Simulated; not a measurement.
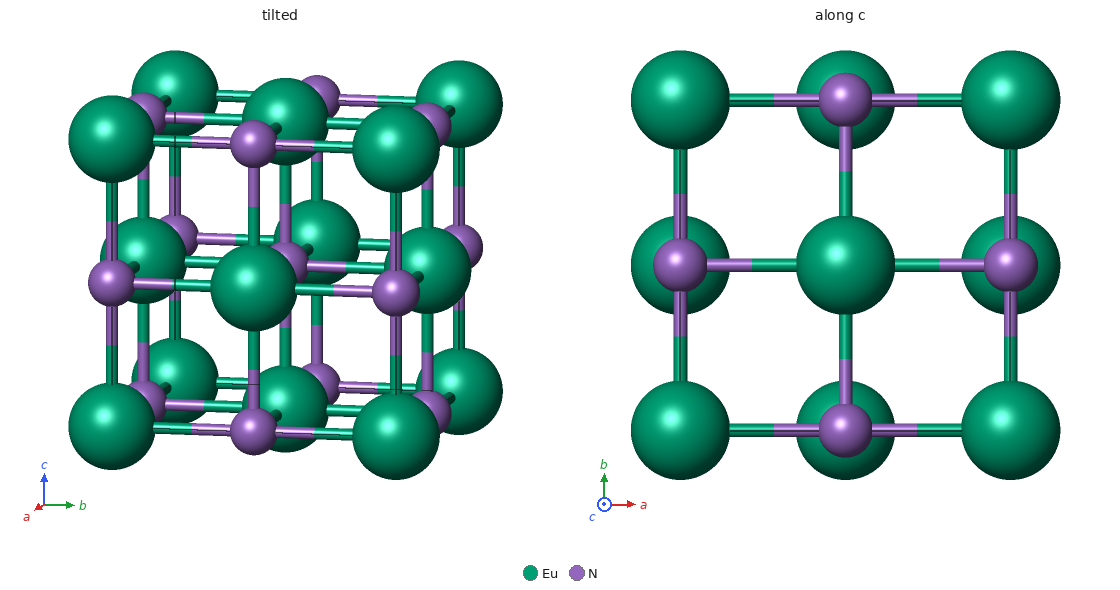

An orthographic ball-and-stick view of the structure, slightly off an axis and along the c axis. The conventional unit cell is outlined; an atom on or near a face, edge or corner is repeated at each equivalent position. Cell: a = 4.88 Å, b = 4.88 Å, c = 4.88 Å, α = 90.00°, β = 90.00°, γ = 90.00°.

Shown is a generated cell, made by putting these elements into a known structure type (the compound may or may not exist in this form), as it stood before any relaxation. A calculation with the program used it as input.

Q: Explain the picture.

A: The solid is EuN. It takes space group Fm-3m (No. 225) on a face-centred cubic lattice. The structure type is rock salt (NaCl type). The cell has 8 atoms, namely 4 Eu, 4 N. Eu is coordinated by six N in an octahedral arrangement at about 2.4 Å. About every N there are six Eu in an octahedral arrangement at about 2.4 Å. The bonds build a three-dimensional framework.

Results below were computed with an electronic-structure code, DFT, PAW plane waves, PBE+U; the settings were a kinetic-energy cutoff of 420 eV, k-points about 0.36 Å⁻¹ apart, Fermi-Dirac smearing of 0.097 eV, U_eff = 2.71 eV on Eu f, collinear spins.

Q: Which atoms carry magnetic moments in this run, and how do they order?

A: The state reached is ferromagnetic. Sizes: Eu 6.1 μB; net moment 12.0 μB in the run's cell of 4 atoms.

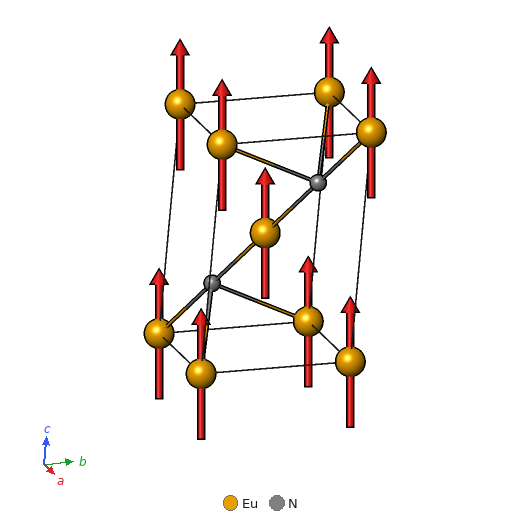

Site moments above 0.25 μB as arrows, small induced ones on non-metal atoms left out (red along the largest or up, blue against, purple across). The run's cell of 4 atoms is drawn in a reduced setting, so axes and origin can differ from the first picture.

Q: Does it come out as a metal, or with a gap?

A: No gap: in this calculation bands cross the Fermi level.

Q: What net charge does each kind of atom have (Bader)?

A: Eu +1.63 e; N -1.63 e.

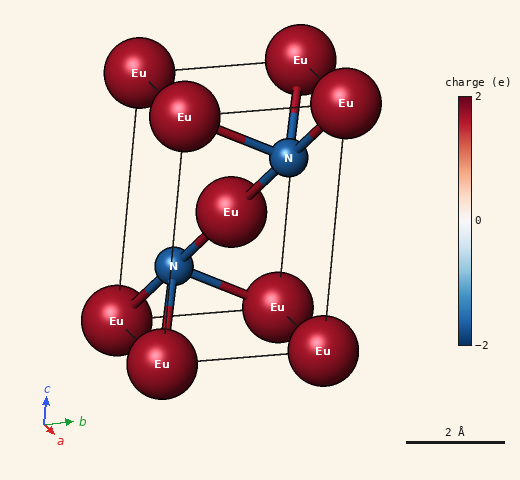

The atoms coloured by those charges. The run's cell of 4 atoms is drawn in a reduced setting, so axes and origin can differ from the first picture.

Q: Are forces and stress small enough to call this relaxed?

A: No. The largest force is 0.11 eV/Å, on N. The pressure is 16.9 GPa, so the cell would expand.

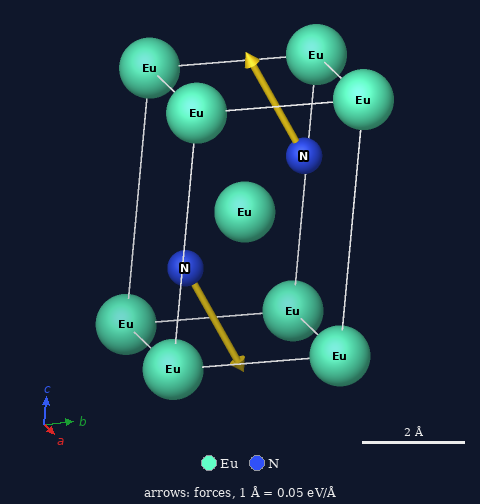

The forces as arrows. The run's cell of 4 atoms is drawn in a reduced setting, so axes and origin can differ from the first picture.

The run behind this (4 atoms in its input) needed 2.7 min (wall time) on one thread (processor not recorded). The program was a development build.
